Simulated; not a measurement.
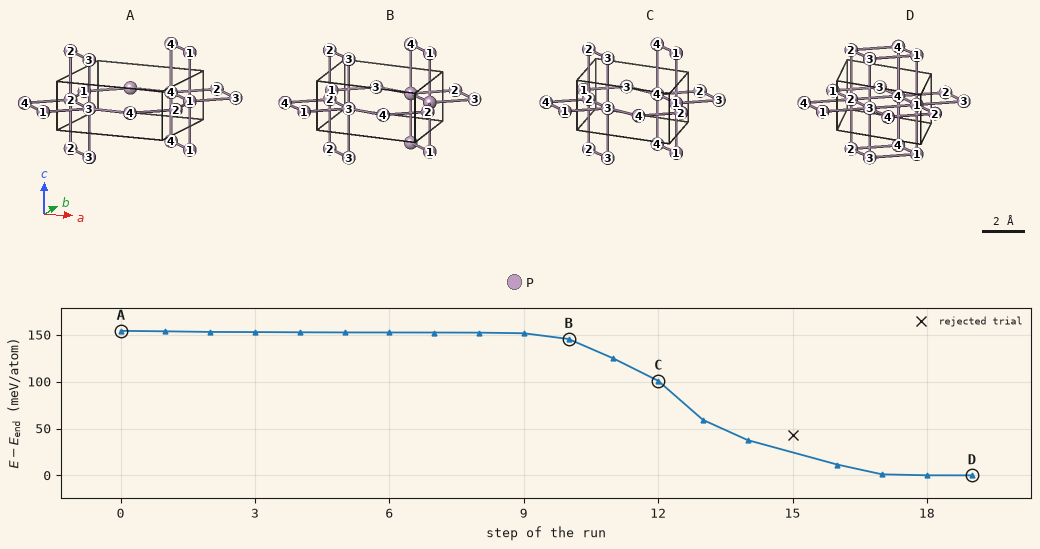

Frames of a relaxation of solid P (a generated structure, set up in Cmmm), marked on the history of the run. The picture is a ball-and-stick view of the cell of the calculation, seen slightly off an axis.

Computed with an electronic-structure code, DFT PBE, scalar-relativistic, plane waves, PAW. (plane-wave cutoff 420 eV; k-point mesh 8 × 8 × 20; occupations gaussian; smearing width 0.1 eV; no spin polarisation; cell and atoms relaxed; force threshold 0.01 eV/Å; at most 80 steps)

Q: What happens along the run?

A: The run was cut off at its time limit before the program reported convergence, but its last step already meets the force threshold: the largest component is 0.00038 eV/Å against 0.01 eV/Å. The pressure is within 0.04 GPa of its target. The largest moves relative to the cell, 0.50 Å, are those of P1, P2, P3 and P4. P3 goes along [2 3 0]. Cell: a = b 5.735 → 5.479 Å (−4.5 %), c 2.402 → 2.435 Å (+1.4 %), γ 96.8° → 126.9°. Volume −25.5 %. Some distances before and after: P1–P3 5.228 → 2.449 Å, P1–P2 2.280 → 2.451 Å, P1–P3 (another image) 2.386 → 2.448 Å, P1–P4 2.506 → 2.451 Å. Among the angles between lasting bonds that change: P1–P2–P3 141.5° → 180.0°, P1–P2–P4 128.5° → 90.0°. Within 0.06 Å the space group is Cmmm at the start and Pm-3m at the end; at a tighter tolerance it can be lower. After 18 accepted moves (19 points after the start) the energy has fallen by 154 meV per atom. The largest force component goes from 0.075 to 0.00038 eV/Å. Pressure: 0.44 GPa at the start and 0.04 GPa at the end. The line search rejected the trial step at point 15 of the run, counted from 0. From step 0 to 10: P atoms move most (0.17 Å), volume −5.2 %, energy −8.7 meV per atom. From step 10 to 12: P atoms move most (0.11 Å), volume −6.2 %, energy −44.6 meV per atom. From step 12 to 19: P atoms move most (0.29 Å), volume −16.2 %, energy −101 meV per atom.

```json
{"step": "0", "E − E(0), meV/atom": "0.00", "largest force component, eV/Å": "0.0751", "pressure, GPa": "0.44", "volume, Å³/atom": "19.610", "note": ""}
{"step": "1", "E − E(0), meV/atom": "-0.47", "largest force component, eV/Å": "0.0589", "pressure, GPa": "0.21", "volume, Å³/atom": "19.669", "note": ""}
{"step": "2", "E − E(0), meV/atom": "-1.15", "largest force component, eV/Å": "0.0110", "pressure, GPa": "-0.08", "volume, Å³/atom": "19.729", "note": ""}
{"step": "3", "E − E(0), meV/atom": "-1.29", "largest force component, eV/Å": "0.0151", "pressure, GPa": "-0.09", "volume, Å³/atom": "19.703", "note": ""}
{"step": "4", "E − E(0), meV/atom": "-1.51", "largest force component, eV/Å": "0.0269", "pressure, GPa": "-0.14", "volume, Å³/atom": "19.621", "note": ""}
{"step": "5", "E − E(0), meV/atom": "-1.68", "largest force component, eV/Å": "0.0053", "pressure, GPa": "-0.02", "volume, Å³/atom": "19.545", "note": ""}
{"step": "6", "E − E(0), meV/atom": "-1.72", "largest force component, eV/Å": "0.0009", "pressure, GPa": "0.00", "volume, Å³/atom": "19.484", "note": ""}
{"step": "7", "E − E(0), meV/atom": "-1.77", "largest force component, eV/Å": "0.0008", "pressure, GPa": "0.00", "volume, Å³/atom": "19.412", "note": ""}
{"step": "8", "E − E(0), meV/atom": "-1.89", "largest force component, eV/Å": "0.0035", "pressure, GPa": "-0.02", "volume, Å³/atom": "19.311", "note": ""}
{"step": "9", "E − E(0), meV/atom": "-2.53", "largest force component, eV/Å": "0.0084", "pressure, GPa": "-0.13", "volume, Å³/atom": "19.079", "note": ""}
{"step": "10", "E − E(0), meV/atom": "-8.67", "largest force component, eV/Å": "0.0462", "pressure, GPa": "-0.39", "volume, Å³/atom": "18.598", "note": ""}
{"step": "11", "E − E(0), meV/atom": "-29.39", "largest force component, eV/Å": "0.1077", "pressure, GPa": "-0.31", "volume, Å³/atom": "18.051", "note": ""}
{"step": "12", "E − E(0), meV/atom": "-53.25", "largest force component, eV/Å": "0.4291", "pressure, GPa": "-0.11", "volume, Å³/atom": "17.437", "note": ""}
{"step": "13", "E − E(0), meV/atom": "-94.99", "largest force component, eV/Å": "0.0174", "pressure, GPa": "-4.01", "volume, Å³/atom": "16.655", "note": ""}
{"step": "14", "E − E(0), meV/atom": "-116.61", "largest force component, eV/Å": "0.7342", "pressure, GPa": "2.47", "volume, Å³/atom": "15.130", "note": ""}
{"step": "15", "E − E(0), meV/atom": "-110.70", "largest force component, eV/Å": "0.2318", "pressure, GPa": "3.97", "volume, Å³/atom": "14.435", "note": "rejected"}
{"step": "16", "E − E(0), meV/atom": "-142.70", "largest force component, eV/Å": "0.3049", "pressure, GPa": "1.59", "volume, Å³/atom": "14.704", "note": ""}
{"step": "17", "E − E(0), meV/atom": "-153.13", "largest force component, eV/Å": "0.0506", "pressure, GPa": "-0.02", "volume, Å³/atom": "14.643", "note": ""}
{"step": "18", "E − E(0), meV/atom": "-154.15", "largest force component, eV/Å": "0.0037", "pressure, GPa": "-0.05", "volume, Å³/atom": "14.626", "note": ""}
{"step": "19", "E − E(0), meV/atom": "-154.21", "largest force component, eV/Å": "0.0004", "pressure, GPa": "0.04", "volume, Å³/atom": "14.613", "note": ""}
```

Limits of the set-up: without a dispersion correction the spacing of layers or molecules that only dispersion holds together is unreliable.

Time and hardware: the PBE cell relaxation behind this (4 atoms in its input) was stopped at its time limit after 12 min of wall time on one thread of Intel Xeon at 2.5 GHz (Skylake/Cascade Lake), with a peak memory of 0.54 GiB. The command was `dft run input.yaml --threads 1 --pin off --max-ram 2560MiB --backend cpu --events-out ev --progress --plain --runs-dir out`. The host was shared, and the program was a development build.
